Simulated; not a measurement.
# WS2: a changed input and its effect

System: WS2 (P4₂/nmc, 6 atoms in the cell).
Method of run 1: DFT r2SCAN, scalar-relativistic, plane waves, PAW, no spin polarisation.

The structure was made by swapping elements on the sites of another compound; it need not be a known phase. Text and figures count atoms from 1; the logs count them from 0 in places.

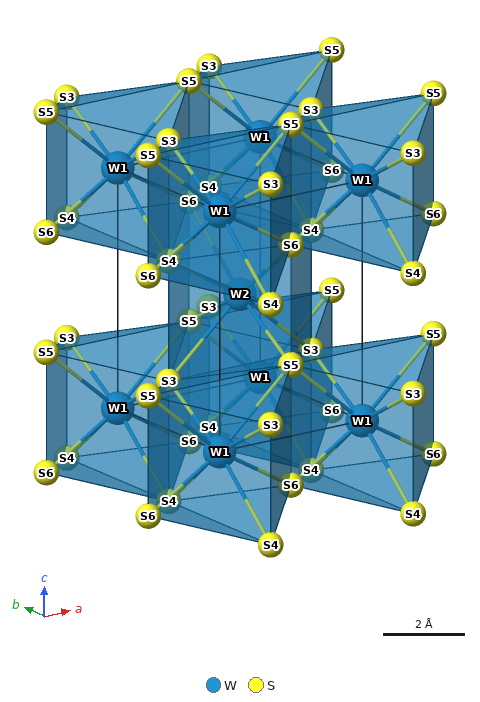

Fig. 1: The structure (polyhedral view of the cell of the calculation, seen at an oblique angle; polyhedra are completed across the faces of the cell; atoms are numbered from 1 in the order of the input).

## The input, run 1
```yaml
crystal:
  lattice:
    - [4.3426507908, 0.0, 0.0]
    - [0.0, 4.3426507908, 0.0]
    - [0.0, 0.0, 6.2517458201]
  atoms:
    - { symbol: W, position: [0.0, 0.0, 0.0] }
    - { symbol: W, position: [0.5, 0.5, 0.5] }
    - { symbol: S, position: [0.0, 0.5, 0.203] }
    - { symbol: S, position: [0.0, 0.5, 0.703] }
    - { symbol: S, position: [0.5, 0.0, 0.297] }
    - { symbol: S, position: [0.5, 0.0, 0.797] }
basis:
  ecutwfc: 500
kpoints:
  mp_grid: { grid: [4, 4, 4] }
hamiltonian:
  xc: r2scan
scf:
  occupations: { method: gaussian, width: 0.1 }
  lower_state_search: "off"
output:
  forces: true
  stress: true
  eigenvalues: true
```

Command:
```bash
dft run input.yaml --threads 1 --pin off --max-ram 2560MiB --backend cpu --events-out ev --progress --plain --runs-dir out
```

Hardware: 1 thread of Intel Xeon (Granite Rapids), 176 GiB of memory available, shared host.

## Output, shortened to warnings, some set-up lines, iterations and results (run 1)
```
Basis set: ecut = 500 eV, 2975 PW (Γ), exchange–correlation on 128×128×192 points (64 copies of the dense FFT grid, shifted against one another)
Symmetry: 16 space group operations
k-points: 18 of 64
Initial density: superposition of atomic densities (neutral atoms: chi_scale 0, normalization atom), corrected by the library's trained network
[...]
SCF iter   1: F=-24417.389605 eV  HF=-24417.319559 eV  |F-HF|=7.00e-2  |Δ(HF+E_count)|=         —  Δρ=7.68e-3  dr2=5.92e-2  dr2_τ=8.52e-2  ethr=1.77e-3  ⟨swp⟩=5.0  Hψ=2534  …
SCF iter   2: F=-24417.404614 eV  HF=-24417.426645 eV  |F-HF|=2.20e-2  |Δ(HF+E_count)|=   1.07e-1  Δρ=5.10e-3  dr2=3.44e-2  dr2_τ=4.52e-3  ethr=1.14e-4  ⟨swp⟩=2.1  Hψ=1230  …
SCF iter   3: F=-24417.422648 eV  HF=-24417.421948 eV  |F-HF|=6.99e-4  |Δ(HF+E_count)|=   4.70e-3  Δρ=1.13e-3  dr2=1.10e-3  dr2_τ=9.16e-5  ethr=6.61e-5  ⟨swp⟩=2.0  Hψ=859  …
SCF iter   4: F=-24417.422839 eV  HF=-24417.422941 eV  |F-HF|=1.02e-4  |Δ(HF+E_count)|=   9.93e-4  Δρ=4.43e-4  dr2=2.01e-4  dr2_τ=2.45e-5  ethr=2.11e-6  ⟨swp⟩=2.0  Hψ=966  …
SCF iter   5: F=-24417.422926 eV  HF=-24417.422920 eV  |F-HF|=5.76e-6  |Δ(HF+E_count)|=   2.08e-5  Δρ=8.18e-5  dr2=6.12e-6  dr2_τ=8.84e-7  ethr=3.86e-7  ⟨swp⟩=2.7  Hψ=1016  …
SCF iter   6: F=-24417.422932 eV  HF=-24417.422932 eV  |F-HF|=1.22e-7  |Δ(HF+E_count)|=   1.15e-5  Δρ=2.19e-5  dr2=4.18e-7  dr2_τ=2.19e-8  ethr=1.18e-8  ⟨swp⟩=2.0  Hψ=895  …
SCF iter   7: F=-24417.422932 eV  HF=-24417.422932 eV  |F-HF|=1.43e-8  |Δ(HF+E_count)|=   3.25e-7  Δρ=4.99e-6  dr2=3.16e-8  dr2_τ=1.71e-9  ethr=1.92e-10  ⟨swp⟩=7.8  Hψ=2733  …
SCF 1 converged in 7 iterations: F = -24417.422932 eV  dr2 = 3.16e-8
SCF converged after 7 iterations
Free energy (F): -24417.422932 eV
Harris-Foulkes:  -24417.422932 eV  (|F-HF|=1.43e-8)
Internal energy: -24417.394602 eV  (E = F + TS)
E sigma→0 (E₀):  -24417.408767 eV
Entropy (-TS):   -0.028330 eV (-4.722 meV/atom)
Fermi energy:    10.218871 eV
--- Per-component energies (eV) ---
  E_band       = -465.805454
  E_kinetic    = 1310.630464
  E_local      = -2636.116542  (includes V_loc(G=0)·N_el)
  E_nonlocal   = 117.930484
  E_hartree    = 934.437893
  E_xc         = -855.463241
  E_vxc        = -883.702122  (∫ρ·V_xc dr)
  E_paw        = -19623.995463  (= ΣΔE_a)
  E_vpaw       = -286.925287  (= ΣTr[D̂ρ^β])
  E_aug_tail   = -0.000092  (compensation charges beyond the density's cutoff)
  E_vtau       = 43.506345  (kinetic-family band-sum trace: ∫τ·v_τ [+ j·A + Jᵃ·Aᵃ] dr)
  E_ewald      = -3663.203140
  E_core_change = -1.614965  (= ΣΔE_core)
  E_smearing   = -0.028330  (= −TS)
  E_closure    = -0.000000  (closes the sum)
  Σ components = -24417.422932   (vs F -24417.422932, Δ=0.00e0)
--- Forces (eV/Å), atoms counted from 1 ---
  atom   1  W      0.00000000     0.00000000     0.00000000
  atom   2  W      0.00000000     0.00000000     0.00000000
  atom   3  S      0.00000000     0.00000000    -0.62068862
  atom   4  S      0.00000000     0.00000000    -0.62068862
  atom   5  S      0.00000000     0.00000000     0.62068862
  atom   6  S      0.00000000     0.00000000     0.62068862
  max |Σ_I F_I| component: 1.11e-16 eV/Å
--- Stress (GPa, compression-positive) ---
      -18.124489       0.000000       0.000000
        0.000000     -18.124489       0.000000
        0.000000       0.000000     -12.924009
  P = ⅓ Tr σ = -16.3910 GPa (-163.910 kbar)
```

Run 2 used a changed input.

## The two runs side by side

```tsv
quantity	run 1	run 2
outcome	converged	converged
free energy per atom (eV)	−4069.5705	−4069.6997
energy per atom, smearing taken to zero (eV)	−4069.5681	−4069.6989
gap on the mesh (eV)	0.00	0.00
pressure (GPa)	−16.39	−11.92
largest force (eV/Å)	0.621	0.222
SCF iterations	7	11
irreducible k-points	18	18
plane waves at Γ	2975	2975
net moment of the cell (μB)	–	3.66
absolute moment of the cell (μB)	–	4.17
wall time (shared host)	8.2 s	17 s
```

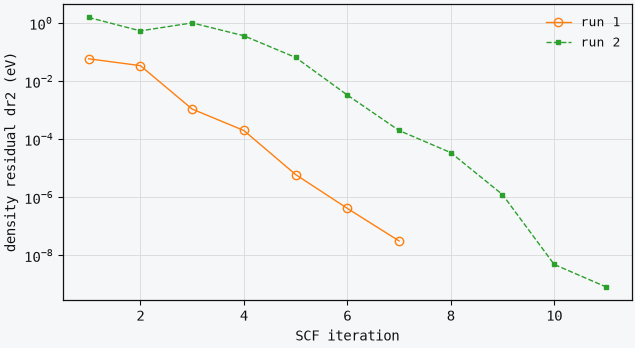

Fig. 2: Convergence of the two runs: density residual dr2 against the SCF iteration. Run 1 takes 7 iterations in all, and run 2 takes 11.

What was changed in the input?

The change (lines with − go, lines with + come):
```diff
+  populations: true
+magnetization:
+  spin_polarized: true
```

With the same functional and potentials, run 2 lies 129.2 meV per atom lower. The pressure goes from −16.39 to −11.92 GPa. The largest force goes from 0.621 to 0.222 eV/Å. With spin allowed, the absolute moment of the cell comes to 4.17 μB. No starting moments were typed, and not all magnetic orders were tried. Exchange favours parallel spins in the open shell, so the polarised state lies below the unpolarised one. The SCF takes 11 iterations against 7. On the same kind of shared host run 2 took about 2 times as long. The two runs start from different initial densities, which also moves the count.

## Output, shortened to warnings, some set-up lines, iterations and results (run 2)
```
Basis set: ecut = 500 eV, 2975 PW (Γ), exchange–correlation on 128×128×192 points (64 copies of the dense FFT grid, shifted against one another)
Symmetry: 16 space group operations
k-points: 18 of 64
Initial density: superposition of atomic densities (chi_scale 0.1, normalization cell, long waves kept (reshape's long-wave potential 0.00 eV rms))
[...]
SCF iter   1: F=-24416.789910 eV  HF=-24417.201606 eV  |F-HF|=4.12e-1  |Δ(HF+E_count)|=         —  Δρ=1.98e-2 (↑1.98e-2 ↓1.98e-2)  dr2=1.57e0  dr2_τ=1.80e-2  dr2_m=0.00e0  …
SCF iter   2: F=-24416.822146 eV  HF=-24414.887211 eV  |F-HF|=1.93e0  |Δ(HF+E_count)|=    2.31e0  Δρ=4.19e-2 (↑4.03e-2 ↓4.19e-2)  dr2=5.42e-1  dr2_τ=2.39e-1  dr2_m=1.64e0  …
SCF iter   3: F=-24417.803765 eV  HF=-24417.997197 eV  |F-HF|=1.93e-1  |Δ(HF+E_count)|=         —  Δρ=1.90e-2 (↑1.73e-2 ↓1.90e-2)  dr2=1.02e0  dr2_τ=1.57e-2  dr2_m=8.48e-2  …
SCF iter   4: F=-24418.125630 eV  HF=-24418.027911 eV  |F-HF|=9.77e-2  |Δ(HF+E_count)|=   3.07e-2  Δρ=1.34e-2 (↑1.27e-2 ↓1.34e-2)  dr2=3.68e-1  dr2_τ=8.16e-3  dr2_m=5.08e-2  …
SCF iter   5: F=-24418.182588 eV  HF=-24418.174376 eV  |F-HF|=8.21e-3  |Δ(HF+E_count)|=   1.46e-1  Δρ=5.15e-3 (↑4.48e-3 ↓5.15e-3)  dr2=6.59e-2  dr2_τ=1.61e-3  dr2_m=6.64e-3  …
SCF iter   6: F=-24418.196722 eV  HF=-24418.195382 eV  |F-HF|=1.34e-3  |Δ(HF+E_count)|=   2.10e-2  Δρ=1.18e-3 (↑1.18e-3 ↓9.52e-4)  dr2=3.35e-3  dr2_τ=2.54e-5  dr2_m=7.57e-4  …
SCF iter   7: F=-24418.197819 eV  HF=-24418.197774 eV  |F-HF|=4.51e-5  |Δ(HF+E_count)|=   2.39e-3  Δρ=3.02e-4 (↑1.87e-4 ↓3.02e-4)  dr2=2.01e-4  dr2_τ=6.26e-6  dr2_m=3.70e-5  …
SCF iter   8: F=-24418.197922 eV  HF=-24418.197936 eV  |F-HF|=1.36e-5  |Δ(HF+E_count)|=   1.62e-4  Δρ=1.09e-4 (↑1.09e-4 ↓4.87e-5)  dr2=3.47e-5  dr2_τ=6.83e-7  dr2_m=2.66e-6  …
SCF iter   9: F=-24418.197943 eV  HF=-24418.197944 eV  |F-HF|=3.44e-7  |Δ(HF+E_count)|=   7.93e-6  Δρ=2.46e-5 (↑2.46e-5 ↓8.40e-6)  dr2=1.25e-6  dr2_τ=1.75e-8  dr2_m=1.91e-7  …
SCF iter  10: F=-24418.197944 eV  HF=-24418.197944 eV  |F-HF|=2.59e-8  |Δ(HF+E_count)|=   6.97e-7  Δρ=3.72e-6 (↑3.72e-6 ↓3.52e-6)  dr2=4.89e-9  dr2_τ=7.26e-10  dr2_m=1.30e-8  …
SCF iter  11: F=-24418.197944 eV  HF=-24418.197944 eV  |F-HF|=1.20e-9  |Δ(HF+E_count)|=   4.85e-8  Δρ=9.56e-7 (↑8.25e-7 ↓9.56e-7)  dr2=8.26e-10  dr2_τ=8.25e-11  …
SCF 1 converged in 11 iterations: F = -24418.197944 eV  dr2 = 8.26e-10
SCF converged after 11 iterations
Magnetization: 3.6637 μB (27.8319 up, 24.1681 down)
Absolute magnetization: 4.1745 μB (∫|ρ↑−ρ↓|, with the PAW one-centre terms)
Spin contamination: 0.0863 ħ² per cell (⟨S²⟩ above its minimum at these occupations)
Per-site moments (μB) at R_I (Å): [(1.27106385480291, 1.037442006701608), (1.27106385480291, 1.037442006701608), (-0.041166276468896486, 1.037442006701608), (-0.04116627646889659, 1.037442006701608), (-0.041166276468896576, 1.037442006701608), (-0.04116627646889633, 1.037442006701608)]
Free energy (F): -24418.197944 eV
Harris-Foulkes:  -24418.197944 eV  (|F-HF|=1.20e-9)
Internal energy: -24418.189055 eV  (E = F + TS)
E sigma→0 (E₀):  -24418.193500 eV
Entropy (-TS):   -0.008889 eV (-1.482 meV/atom)
Fermi energy:    10.761552 eV
--- Per-component energies (eV) ---
  E_band       = -467.122006
  E_kinetic    = 1314.983307
  E_local      = -2638.344187  (includes V_loc(G=0)·N_el)
  E_nonlocal   = 117.931924
  E_hartree    = 934.899477
  E_xc         = -858.452007
  E_vxc        = -888.283680  (∫ρ·V_xc dr)
  E_paw        = -19624.389373  (= ΣΔE_a)
  E_vpaw       = -287.163651  (= ΣTr[D̂ρ^β])
  E_aug_tail   = -0.000092  (compensation charges beyond the density's cutoff)
  E_vtau       = 43.955456  (kinetic-family band-sum trace: ∫τ·v_τ [+ j·A + Jᵃ·Aᵃ] dr)
  E_ewald      = -3663.203140
  E_core_change = -1.614965  (= ΣΔE_core)
  E_smearing   = -0.008889  (= −TS)
  E_closure    = -0.000000  (closes the sum)
  Σ components = -24418.197944   (vs F -24418.197944, Δ=0.00e0)
--- Forces (eV/Å), atoms counted from 1 ---
  atom   1  W      0.00000000     0.00000000     0.00000000
  atom   2  W      0.00000000     0.00000000     0.00000000
  atom   3  S     -0.00000000     0.00000000     0.22188671
  atom   4  S      0.00000000     0.00000000     0.22188671
  atom   5  S     -0.00000000     0.00000000    -0.22188671
  atom   6  S      0.00000000     0.00000000    -0.22188671
  max |Σ_I F_I| component: 2.78e-17 eV/Å
--- Stress (GPa, compression-positive) ---
      -12.332874       0.000000       0.000000
        0.000000     -12.332874       0.000000
        0.000000       0.000000     -11.086154
  P = ⅓ Tr σ = -11.9173 GPa (-119.173 kbar)
--- Löwdin populations: 6 sites ---
  site symbol       q [e]    m [muB]
     0      W     13.1897     1.9216
     1      W     13.1897     1.9216
     2      S      6.3090    -0.0711
     3      S      6.3090    -0.0711
     4      S      6.3090    -0.0711
     5      S      6.3090    -0.0711
  spilling = 0.007392 (of n_electrons = 52.000000)
```

For both runs: Spin–orbit coupling is left out, which matters for W. For run 1: The cell is under a tension of 16.4 GPa at this level, so it is not at its volume of zero pressure. For run 2: The electronic state found may not be the lowest one. Warnings: spin is on but no starting moments are given. The cell is under a tension of 11.9 GPa at this level, so it is not at its volume of zero pressure.
